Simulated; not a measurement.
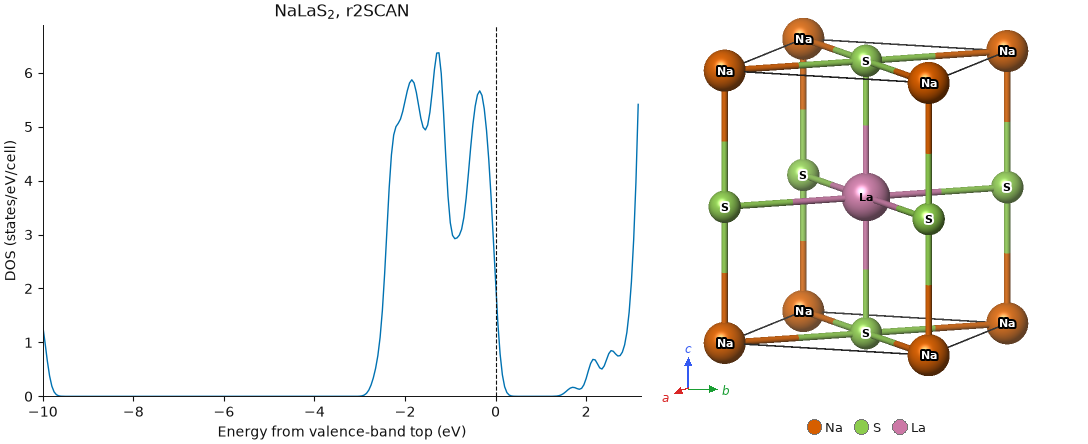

Density of states, beside the structure. Energies are counted from the top of the valence band. The curve is built from the levels of the k mesh with Gaussians 0.3 eV wide, which also blur the band edges.

This input was run:

```
crystal:
  lattice:
    - [4.4285387995, 0.0, 0.0]
    - [0.0, 4.4285387995, 0.0]
    - [0.0, 0.0, 5.586674241]
  atoms:
    - { symbol: Na, position: [0.0, 0.0, 0.0] }
    - { symbol: S, position: [0.0, 0.0, 0.5] }
    - { symbol: La, position: [0.5, 0.5, 0.5] }
    - { symbol: S, position: [0.5, 0.5, 0.0] }
kpoints:
  mp_grid: { grid: [6, 6, 4] }
  band_path:
    path:
      - [0.0, 0.0, 0.0]
      - [0.0, 0.5, 0.0]
      - [0.5, 0.5, 0.0]
      - [0.0, 0.0, 0.5]
      - [0.0, 0.5, 0.5]
      - [0.5, 0.5, 0.5]
    npoints: 1
hamiltonian:
  xc: r2scan
scf:
  occupations: { method: fixed }
  n_extra_bands: 5
output:
  forces: true
  stress: true
  eigenvalues: true
```

Question: Metal or insulator, going by the density of states?

Answer: There is a gap; over the k points computed it is 1.65 eV (direct among those points).

Question: How wide is the upper valence band?

Answer: The upper group of valence states starts about 2.6 eV under the valence-band top, with a gap beneath it; it holds about 12 electrons a cell.

Run time: the r2SCAN single point behind this (4 atoms in its input) took 8.3 s on 4 threads (processor not recorded). The program was a development build.
